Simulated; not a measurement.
System: a slab cut from LaPb₃ (slab content La₃Pb₉), space group Pm-3m (No. 221) (cell built by us, not taken from a database).

Structure:
```yaml
crystal:
  lattice:
    - [4.94850, 0.00000, 0.00000]
    - [0.00000, 4.94850, 0.00000]
    - [0.00000, 0.00000, 4.94850]
  atoms:
    - { symbol: La, position: [0.00000, 0.00000, 0.00000] }
    - { symbol: Pb, position: [0.00000, 0.50000, 0.50000] }
    - { symbol: Pb, position: [0.50000, 0.50000, 0.00000] }
    - { symbol: Pb, position: [0.50000, 0.00000, 0.50000] }
```

Input of one of the runs behind the figure:
```
crystal:
  lattice:
    - [4.9485070518, 0.0, 0.0]
    - [0.0, 6.9982457861, 0.0]
    - [0.0, 0.0, 23.7478072327]
  atoms:
    - { symbol: Pb, position: [0.5, 0.25, 0.3158186323] }
    - { symbol: Pb, position: [0.5, 0.75, 0.3158186323] }
    - { symbol: La, position: [0.0, 0.5, 0.3894911794] }
    - { symbol: Pb, position: [0.0, 0.0, 0.3894911794] }
    - { symbol: Pb, position: [0.5, 0.75, 0.4631637265] }
    - { symbol: Pb, position: [0.5, 0.25, 0.4631637265] }
    - { symbol: La, position: [0.0, 0.0, 0.5368362735] }
    - { symbol: Pb, position: [0.0, 0.5, 0.5368362735] }
    - { symbol: Pb, position: [0.5, 0.25, 0.6105088206] }
    - { symbol: Pb, position: [0.5, 0.75, 0.6105088206] }
    - { symbol: La, position: [0.0, 0.5, 0.6841813677] }
    - { symbol: Pb, position: [0.0, 0.0, 0.6841813677] }
basis:
  ecutwfc: 500
kpoints:
  mp_grid: { grid: [7, 5, 1] }
hamiltonian:
  xc: r2scan
scf:
  occupations: { method: gaussian, width: 0.1 }
output:
  forces: true
  eigenvalues: true
  write_density: true
  write_potential: true
  elf: true
  volumetric_format: npy
relax:
  adjacent_minimum: "off"
  f_tol: 0.02
  max_steps: 60
efield:
  axis: 3
  dipole_correction: true
  ramp_width: 0.04
```

Launched with:
```bash
dft run input.yaml --threads 4 --pin off --max-ram 10240MiB --backend cpu --events-out ev --progress --plain --runs-dir out
```

Method: spacing and rumpling of the atomic planes of a slab cut from the relaxed bulk cell along the Miller plane (conventional indices), bottom to top, after all atoms relax, plane waves with PAW datasets, Γ-centred k mesh. Level: r2SCAN, no spin polarisation.

- space group in which the indices count: 221
- Miller index h: 1
- Miller index k: 1
- Miller index l: 0
- top plane: LaPb
- bottom plane: Pb
- planes: 6
- surface cell: (1, 1)
- slab thickness as cut: 8.75 Å
- vacuum: 15 Å
- surface area: 34.63 Å²
- surface a: 4.949 Å
- surface b: 6.998 Å
- surface angle: 90 °
- slab atoms: 12
- wave cutoff: 500 eV
- k mesh: 7×5×1
- occupations: Gaussian
- smearing width: 0.1 eV
- boundary: dipole corrected

Predict the spacing change of each pair of planes. The cases: 1–2; 2–3; 3–4; 4–5; 5–6.

The least value, −0.314 Å, is that of 5–6, and the largest, 0.247 Å, that of 4–5. In rising order: 5–6 (−0.314), 1–2 (−0.182), 3–4 (−0.076), 2–3 (0.028), 4–5 (0.247), in Å. The spacing to next, in Å, is 1.567 for 1–2, 1.777 for 2–3, 1.673 for 3–4, 1.997 for 4–5 and 1.435 for 5–6. The content of the two planes is Pb2 and LaPb for 1–2, LaPb and Pb2 for 2–3, Pb2 and LaPb for 3–4, LaPb and Pb2 for 4–5 and Pb2 and LaPb for 5–6.

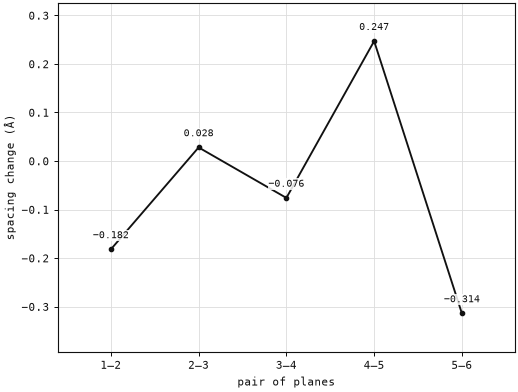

Caveats: coarse k mesh in the bulk run; k mesh lowers the symmetry in the bulk run; no spin-orbit coupling, which matters for these elements; xc potential rough in thin density.

Wall times: r2SCAN cell relaxation (4 atoms), 33 s; r2SCAN single point (2 runs, 4 to 12 atoms), 8.5 to 97 s each; r2SCAN relaxation (12 atoms), 15 min. They ran on 4 threads of Arm Neoverse V1. The times give a sense of scale, and aren't a controlled comparison. The hosts were shared with other jobs. The program was a development build.
